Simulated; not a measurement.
Consider NaTiO₂.

```
Na Ti O
1.0
     3.87204    0.00000    0.00000
     0.00000    6.22082    0.00000
     0.00000    0.00000    4.51058
Na Ti O
2 2 4
Direct
  0.00000 0.50000 0.50000
  0.50000 0.00000 0.50000
  0.00000 0.00000 0.00000
  0.50000 0.50000 0.00000
  0.00000 0.67175 0.00000
  0.50000 0.17175 0.00000
  0.00000 0.32825 0.00000
  0.50000 0.82825 0.00000
```

Space group Cmmm; a structure generated by program, which may or may not match a known phase; the program warned that a starting moment wasn't kept; spin-polarised, but the moments vanished.

Theory: DFT PBE, scalar-relativistic, plane waves, PAW.

Question: What will maps of the valence pseudo-density and electron localisation function show?

Answer: Ti–O (2.04 Å): ρ is about 0.61 e/Å³ halfway; the ELF peaks at about 0.85 in the valence shell of O, 0.6 Å from its nucleus, and is about 0.25 at the midpoint; no localised pair shows between them.
Na–O (2.50 Å): ρ at the midpoint is about 0.13 e/Å³; the ELF is about 0.10 at the midpoint (no shared electron pair shows on this line).
The ELF has a maximum of about 0.80 in the space between the atoms, on no atom or two-centre bond.

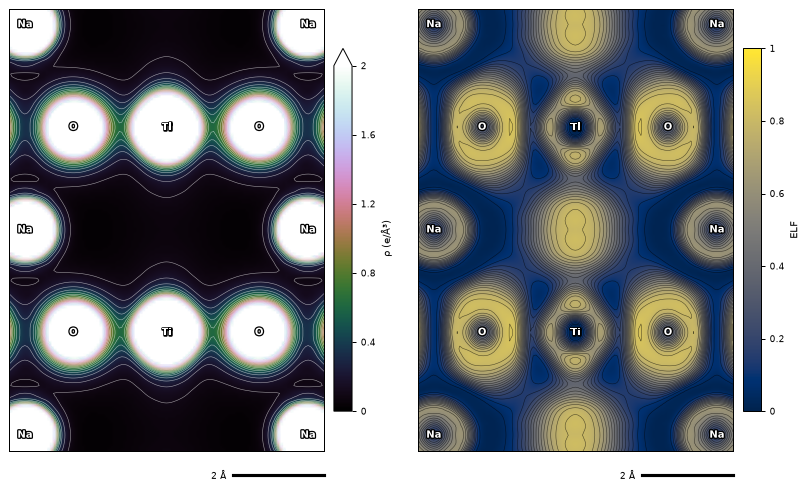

Computed valence pseudo-density and electron localisation function on the (100) plane of the conventional cell, in this order. 

The PBE cell relaxation behind this (4 atoms in its input) needed 8 min of wall time on one thread of Arm Neoverse N1, with a peak memory of 0.83 GiB. The command was `dft run input.yaml --threads 1 --pin off --max-ram 2560MiB --backend cpu --events-out ev --progress --plain --runs-dir out`. The host was shared, and the program was a development build.
